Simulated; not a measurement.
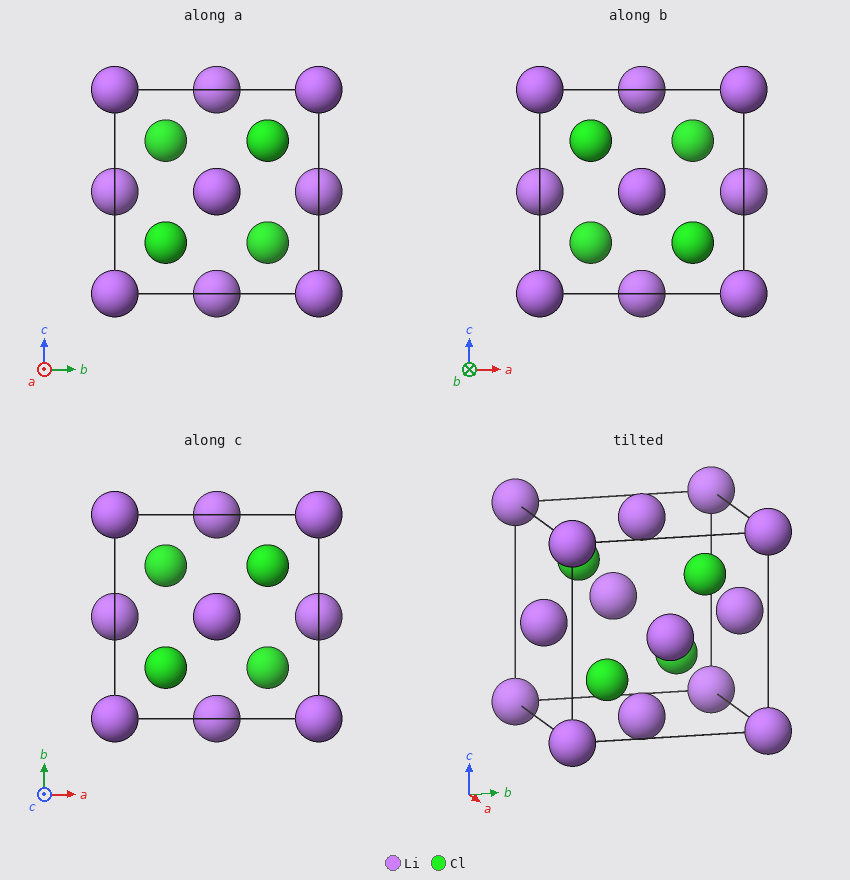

A spheres-only rendering, viewed along the a axis, along the b axis, along the c axis and slightly off an axis. One conventional unit cell is framed, with atoms on its boundary repeated.

Lattice parameters: a = 5.3450 Å, b = 5.3450 Å, c = 5.3450 Å, α = 90.000°, β = 90.000°, γ = 90.000°.

> Transcribe the picture into a CIF with its space group and independent sites.

```cif
data_structure
_symmetry_space_group_name_H-M 'F -4 3 m'
_symmetry_Int_Tables_number 216
_cell_length_a 5.3450
_cell_length_b 5.3450
_cell_length_c 5.3450
_cell_angle_alpha 90.000
_cell_angle_beta 90.000
_cell_angle_gamma 90.000
_cell_volume 152.70
loop_
_atom_site_label
_atom_site_type_symbol
_atom_site_symmetry_multiplicity
_atom_site_Wyckoff_symbol
_atom_site_fract_x
_atom_site_fract_y
_atom_site_fract_z
_atom_site_occupancy
Li1 Li 4 a 0.0000 0.0000 0.0000 1
Cl1 Cl 4 d 0.2500 0.2500 0.7500 1
```

The starting point was a structure type filled with these elements by a generator (whether the compound takes this form wasn't checked). The cell was then strained or its atoms displaced on purpose. A calculation with the program used it as input.

Timing: the PBE single point behind this (2 atoms in its input) took 1.8 s of wall time on one thread of Arm Neoverse V1, with a peak memory of 0.27 GiB. The command was `dft run input.yaml --threads 1 --pin off --max-ram 2048MiB --backend cpu --events-out ev --progress --plain --runs-dir out`. The host was shared, and the program was a development build.
